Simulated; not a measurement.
Cu (Pm-3m, No. 221): the end point of a relaxation with DFT, BLYP, plane waves (420 eV) with PAW, scalar-relativistic; the starting structure was generated, so it need not be a known form of this composition.

```cif
data_structure
_symmetry_space_group_name_H-M 'Pm-3m'
_symmetry_Int_Tables_number 221
_cell_length_a 2.4557
_cell_length_b 2.4557
_cell_length_c 2.4557
_cell_angle_alpha 90.000
_cell_angle_beta 90.000
_cell_angle_gamma 90.000
_cell_volume 14.81
loop_
_atom_site_label
_atom_site_type_symbol
_atom_site_symmetry_multiplicity
_atom_site_Wyckoff_symbol
_atom_site_fract_x
_atom_site_fract_y
_atom_site_fract_z
_atom_site_occupancy
Cu1 Cu 1 a 0.00000 0.00000 0.00000 1
```

**What will a HAADF-like image along [211] show? The image is simulated as a sum over atoms of Z^1.8, blurred by a 0.83 Å probe (no channelling). The probe carries 25 % of its weight in a tail 2.5 times as wide.**

The projected structure repeats with a cell of 1.42 × 1.74 Å, 90°. All columns are alike (Cu). The shortest distance between visible columns is 1.42 Å in projection. Along the beam the structure repeats every 6.02 Å (by the cell; the image doesn't show it).

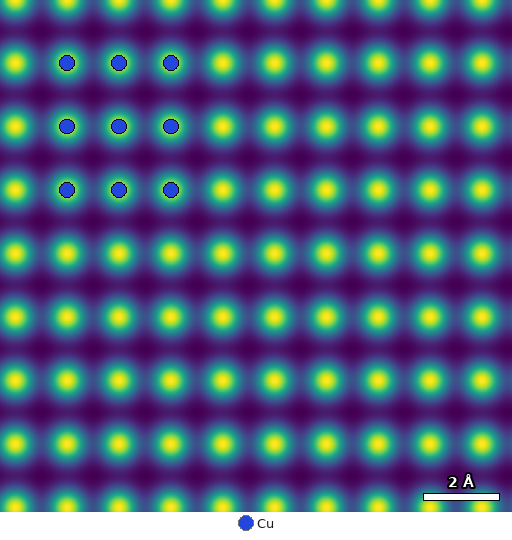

The simulated image, with the columns of the model marked in one corner.

Cost: the BLYP relaxation behind this took 6.3 s of wall time on 2 threads of Arm Neoverse N1. The host was shared, and the program was a development build.
